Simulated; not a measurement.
```
Pd S
1.0
     3.55220    0.00000    0.00000
    -1.77610    3.07629    0.00000
     0.00000    0.00000   29.56085
Pd S
1 2
Direct
  0.00000 0.00000 0.28754
  0.66667 0.33333 0.32952
  0.33333 0.66667 0.24556
```

A structure generated by program, which may or may not match a known phase.

Theory: DFT PBE, scalar-relativistic, plane waves, PAW.

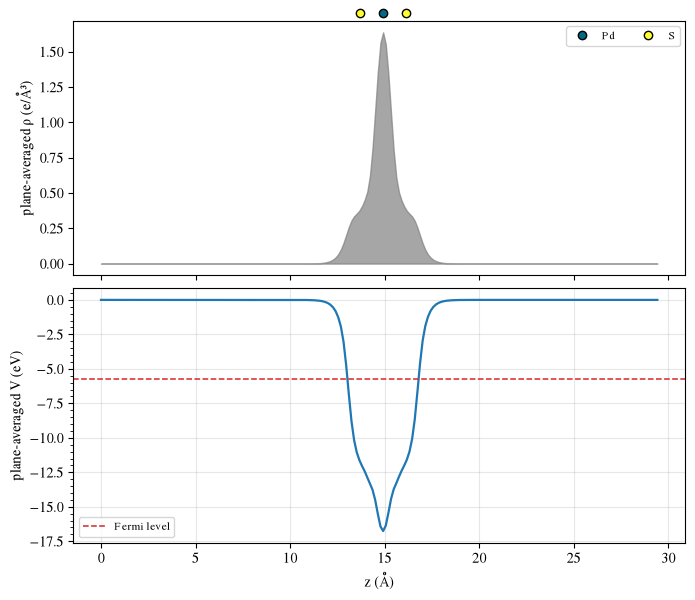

PdS2. Plane average of the electrostatic potential energy of an electron and of the valence pseudo-density across the slab. Circles mark the heights of the atoms.

### How far above the Fermi level of the calculation is the vacuum level?

5.7 eV. The slab has a gap, so where the Fermi level lies in it, or at its edge, is a convention, and this isn't a work function in the metallic sense.

### What are the slab's thickness and the vacuum gap?

The outermost nuclei are 2.5 Å apart, in 3 atomic planes; the rest of the cell's height, 27.1 Å, is vacuum.

Timing: the PBE cell relaxation behind this (3 atoms in its input) took 30 s (wall time) on one thread of Arm Neoverse V2, with a peak memory of 0.5 GiB. The host was shared, so the time is rough. The program was a development build.
